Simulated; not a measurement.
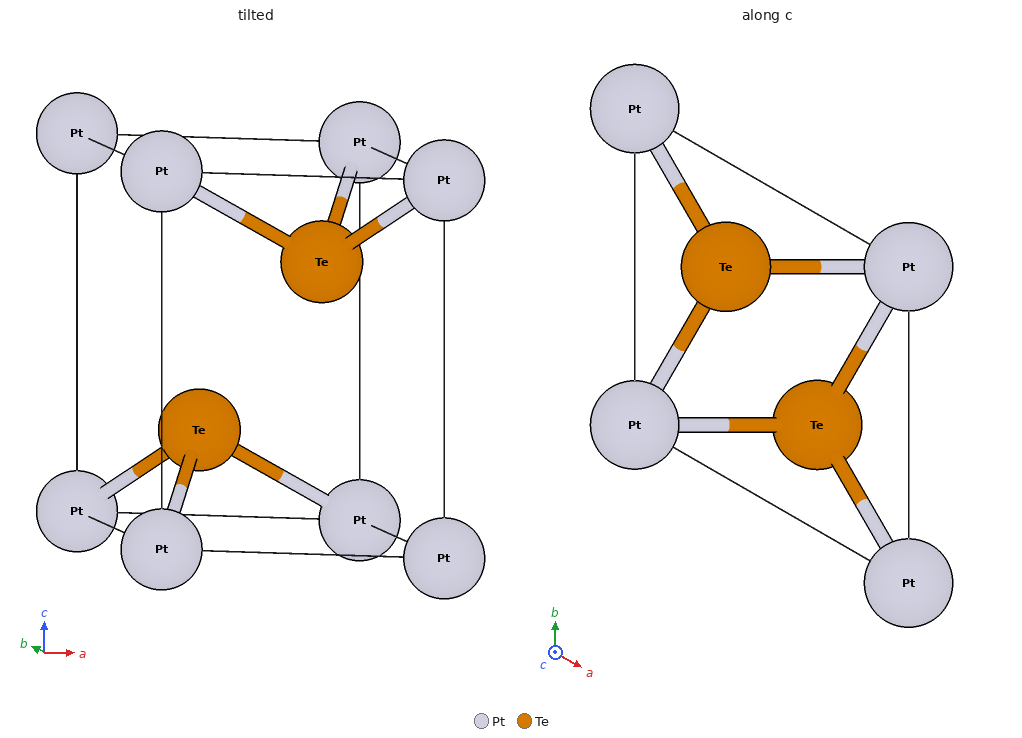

The figure gives a ball-and-stick picture of the atoms, viewed slightly off an axis and along the c axis. Atoms at the boundary of the conventional unit cell (the box) are drawn once for each face, edge or corner they touch.

Te2Pt, cadmium iodide (CdI₂, 1T) type, space group P-3m1 (No. 164), a = 4.038 Å, b = 4.038 Å, c = 5.311 Å, α = 90.00°, β = 90.00°, γ = 120.00°. The structure comes from a structure type filled with these elements by a generator (whether the compound takes this form wasn't checked). Earlier steps of the study, as a rule a relaxation of our own, may have changed the cell and positions, so they can lie some per cent off the listed ones. It was run through an electronic-structure code as a DFT input.

This one geometry was computed with an electronic-structure code (DFT, plane waves, PAW) at three levels of theory: r2SCAN, PBE and PBE with spin-orbit coupling.

Which level gives the highest pressure at this volume, and what does that say about its equilibrium volume?

Highest: PBE (3.0 GPa) and PBE with spin-orbit coupling (3.1 GPa), which points to the largest equilibrium volume. Lowest, with the smallest volume: r2SCAN (1.4 GPa). Levels within 0.5 GPa of each other can't be told apart.

How does the band gap change with the level of theory?

All levels give a metal.

Collect the results in a table.

| level | cutoff (eV) | k-mesh of the run's cell | gap (eV) | pressure (GPa) |
| --- | --- | --- | --- | --- |
| r2SCAN | 500 | 12×12×6 | metal | 1.4 |
| PBE | 420 | 12×12×6 | metal | 3.0 |
| PBE with spin-orbit coupling | 420 | 12×12×6 | metal | 3.1 |

Gaps are taken on the k-mesh, the band path or extra points of each run.

Timing: 3 timed runs behind this (inputs of 3 atoms) needed 7.6 to 52 s of wall time each, on 2 threads of Arm Neoverse V1. For example: PBE band structure, 7.6 s; r2SCAN single point, 17 s. Launch command: `dft run input.yaml --threads 2 --pin off --max-ram 2211MiB --backend cpu --events-out ev --progress --plain --runs-dir out`. Each time covers all that its run computed. The hosts were shared, so the times are rough. The program was a development build.
